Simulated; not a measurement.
Cl

Input

```
crystal:
  lattice:
    - [2.8457502012, 0.0, 0.0]
    - [0.0, 2.8457502012, 0.0]
    - [0.0, 0.0, 2.8457502012]
  atoms:
    - { symbol: Cl, position: [0.5, 0.5, 0.5] }
basis:
  ecutwfc: 420
kpoints:
  mp_grid: { grid: [20, 20, 20] }
hamiltonian:
  xc: pbe
scf:
  occupations: { method: gaussian, width: 0.1 }
output:
  forces: true
  stress: true
  eigenvalues: true
  write_density: true
  write_potential: true
  elf: true
  volumetric_format: npy
relax:
  adjacent_minimum: "off"
  f_tol: 0.01
  max_steps: 80
  cell: { stress_tol: 0.05 }
```

Command:

```sh
dft run input.yaml --threads 1 --pin off --max-ram 2560MiB --backend cpu --events-out ev --progress --plain --runs-dir out
```

Below, planes, directions and counts refer to the conventional cell (a = 2.86 Å, b = 2.86 Å, c = 2.86 Å, α = 90.00°, β = 90.00°, γ = 90.00°).

The fields are those of the run's last geometry, not of the input's.

Space group Pm-3m; a structure generated by program, which may or may not match a known phase; computed without spin polarisation.

Computed with an electronic-structure code, DFT PBE, scalar-relativistic, plane waves, PAW.

The density is the valence pseudo-density of a PAW calculation; it isn't the true density close to the nuclei.

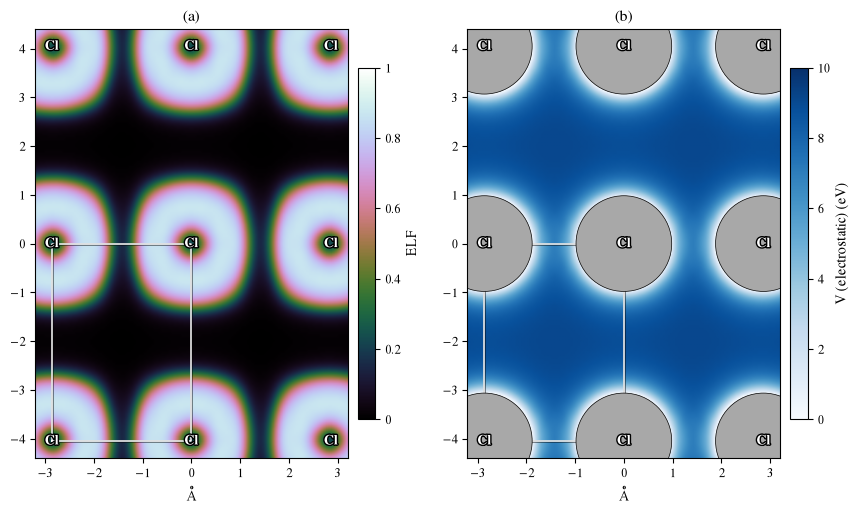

Figure 1. (a) ELF; (b) electrostatic potential energy of an electron on the (101) plane of the conventional cell. Grey discs cover the atomic cores in the potential map.

**Describe what can be read from this map.**

The plane passes through Cl nuclei.
Cl–Cl (2.86 Å): the ELF peaks at about 0.85 in the valence shell of Cl, 0.8 Å from its nucleus, and drops to about 0.15 between the two atoms.
Outside the cores the potential energy rises away from the atoms and is highest about 2.5 Å from the nearest atoms; its zero is arbitrary.

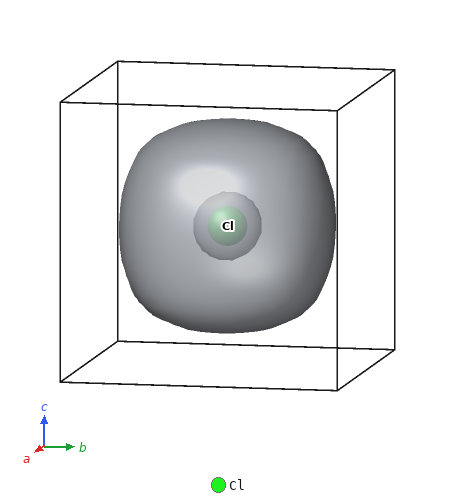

Figure 2. Isosurface of the ELF at 0.65 (grey), seen slightly off an axis. Only the valence region is drawn (cores and ρ < 0.01 e/Å³ removed).

**What do the ELF domains correspond to?**

The ELF exceeds this value in one region wrapped around Cl (its valence shell), counted in one cell of 1 atoms. Regions shared between cells count once.

**Does the calculation give a band gap?**

It has no gap at the Fermi level at this level of theory.

The PBE cell relaxation behind this took 11 s on one thread of Intel Xeon at 2.7 GHz, with a peak memory of 0.38 GiB. The host was shared, so the time is rough. The program was a development build.
